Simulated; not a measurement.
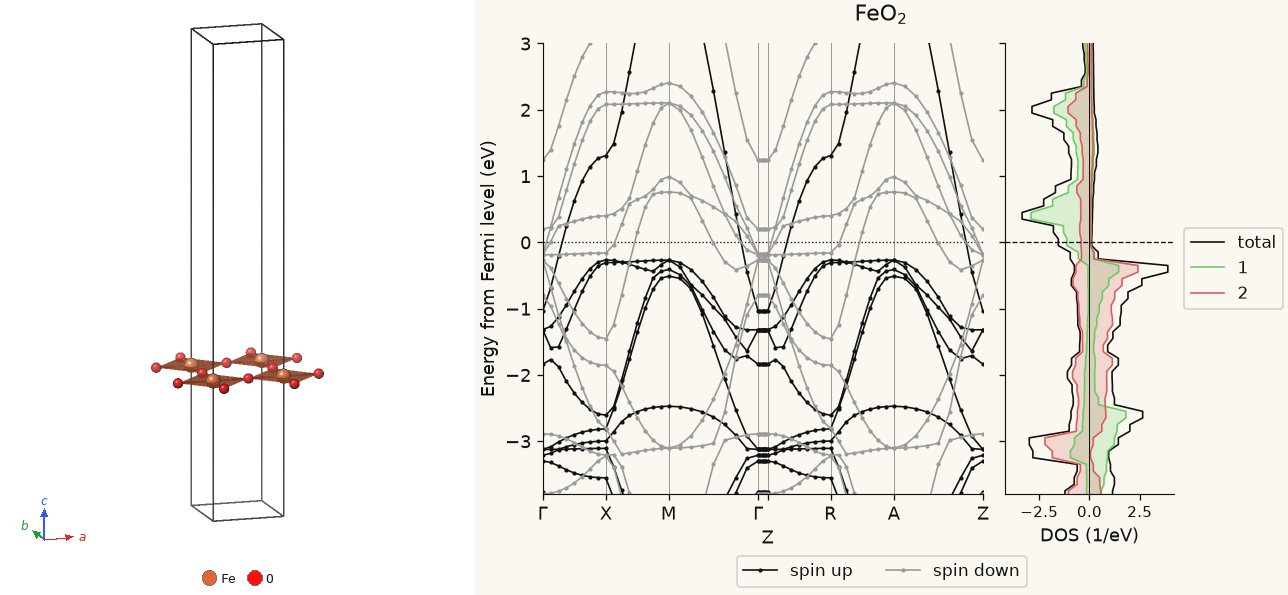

Band structure and density of states, beside the structure. Energies are counted from the Fermi level. The path runs straight from each named point to the next. The partial curves are projected on atomic shells. Spin-down states are drawn negative.

Calculation on FeO2 (sheet), 3 atoms in the cell.

Method: PBE, all-electron LAPW, collinear spin, ferromagnetic start, no spin-orbit coupling, 8×8×1 k mesh in the self-consistent step, Fermi-Dirac smearing of 0.05 eV.

Question: The numbered curves are projections. Which is which? The candidates: Fe, O.

Answer: 1 is Fe; 2 is O.

Question: Metal, semiconductor or insulator?

Answer: A metal: 1 spin-up and 4 spin-down bands cross the Fermi level along this path.

The density of states comes from the program's own step for it, whose mesh and broadening can differ from those of the self-consistent step. The run ends ferromagnetic, with 4.15 μB a cell. Semilocal functionals often make such compounds metallic where correlation or magnetic order opens a gap, which also shifts bond lengths. The magnetic state is the one that this start led to; another may lie lower. Bands are joined in order of energy, so crossings between the computed points show as kinks or gaps.

Time and hardware: the run behind this (3 atoms in its input) took 1.7 min on 4 threads of AMD EPYC 7R43 (Zen 3), with a peak memory of 1.7 GiB. Command: `dft run input.yaml --threads 4 --pin off --max-ram 16384MiB --backend cpu --events-out ev --progress --plain --runs-dir out`. The host was shared, so the time is rough. The program was a development build.
